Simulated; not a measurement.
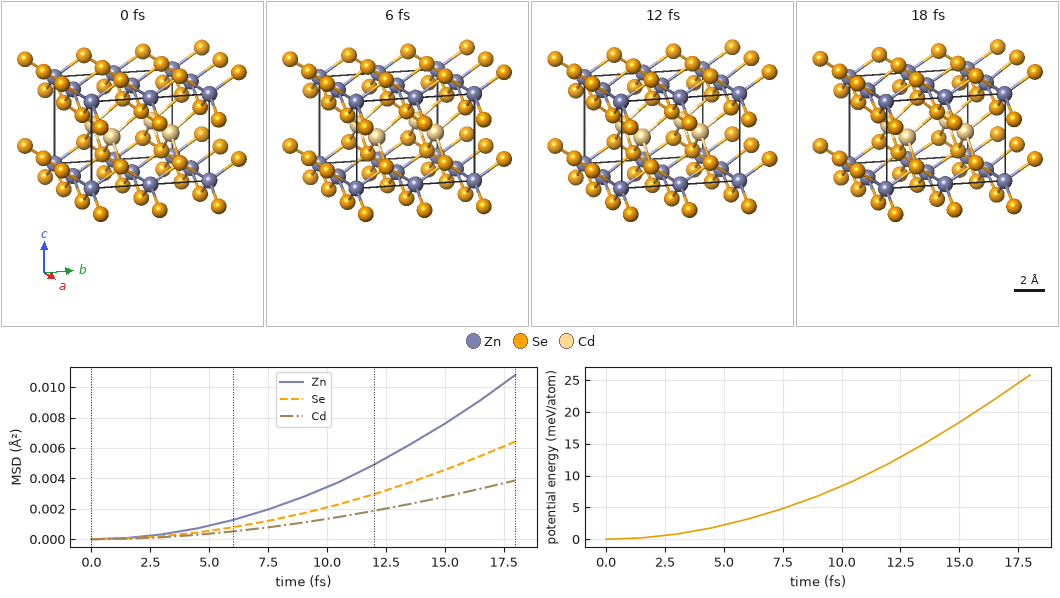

First-principles dynamics of a 16-atom cell of ZnCdSe2, of which 18 fs are on record. Frames and the history of the run. Style: ball-and-stick. Shown: the simulation cell, slightly off an axis. Bonds to atoms that aren't drawn are left out.

The calculation used DFT, r2SCAN, plane waves, PAW. Run with plane-wave cutoff 500 eV; k-point mesh 2 × 2 × 2; Fermi-Dirac smearing 0.069 eV; Langevin thermostat and barostat (NPT); set temperature 800 K; time step 1.5 fs.

Describe the run.

Answer. In the second half of the run the atoms are, in the root-mean-square, this far from where they began (common drift taken out): Zn 0.08 Å, Se 0.06 Å, Cd 0.05 Å. The run lasts only 18 fs, too short to tell vibration from diffusion. The mean temperature in the second half is 694 K (standard deviation 35 K). The potential energy in the second half lies on average 15.6 meV per atom above the first frame. The mean pressure there is 0.1 GPa. The volume ends +1.4 % from the start. The run was cut off by its time limit after 12 steps.

The run took 7.6 min on 4 threads of Arm Neoverse N1 (shared host), peak memory 2.9 GiB.
